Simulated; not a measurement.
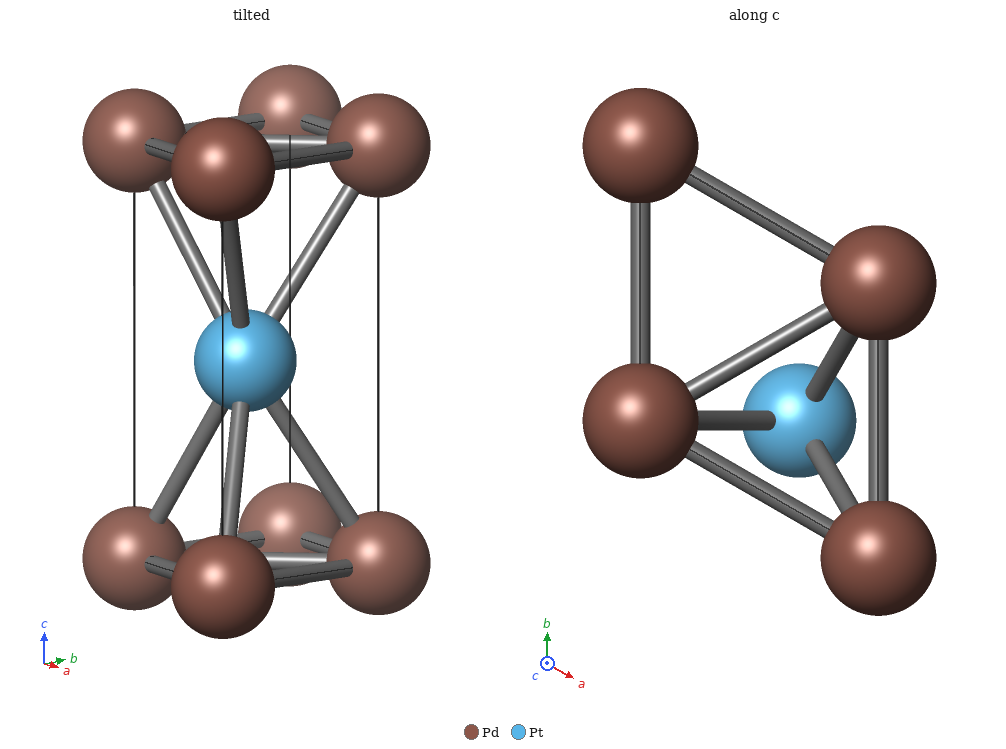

Structure drawing (ball-and-stick), viewed slightly off an axis and along the c axis. The wireframe shows the conventional unit cell.

PdPt, space group P-6m2 (No. 187), a = 2.760 Å, b = 2.760 Å, c = 4.703 Å, α = 90.00°, β = 90.00°, γ = 120.00°. The initial geometry was a structure type filled with these elements by a generator (whether the compound takes this form wasn't checked). Earlier steps of the study may have refined or changed the cell and positions. The program was used for an electronic-structure calculation on it.

This one geometry was computed with an electronic-structure code (DFT, plane waves, PAW) at four levels of theory: PBE with spin-orbit coupling, LDA, r2SCAN and PBE.

Which level gives the highest pressure at this volume, and what does that say about its equilibrium volume?

Highest: PBE with spin-orbit coupling (0.2 GPa) and PBE (0.0 GPa), which points to the largest equilibrium volume. Lowest, with the smallest volume: LDA (-14.9 GPa). Levels within 0.5 GPa of each other can't be told apart.

How does the band gap change with the level of theory?

All levels give a metal.

Collect the results in a table.

| level | cutoff (eV) | k-mesh of the run's cell | gap (eV) | pressure (GPa) |
| --- | --- | --- | --- | --- |
| PBE with spin-orbit coupling | 420 | 24×24×12 | metal | 0.2 |
| LDA | 420 | 24×24×12 | metal | -14.9 |
| r2SCAN | 500 | 24×24×12 | metal | -5.1 |
| PBE | 420 | 24×24×12 | metal | 0.0 |

Gaps are taken on the k-mesh or band path of each run.

Wall times with 2 atoms in the input: PBE single point, 32 s; LDA single point, 33 s; r2SCAN single point, 58 s; PBE single point with spin-orbit coupling, 73 s. They ran on one thread of Intel Xeon 6975P-C (Granite Rapids). Launch command: `dft run input.yaml --threads 1 --pin off --max-ram 2560MiB --backend cpu --events-out ev --progress --plain --runs-dir out`. This isn't a like-for-like benchmark. The hosts were shared with other jobs. The program was a development build.
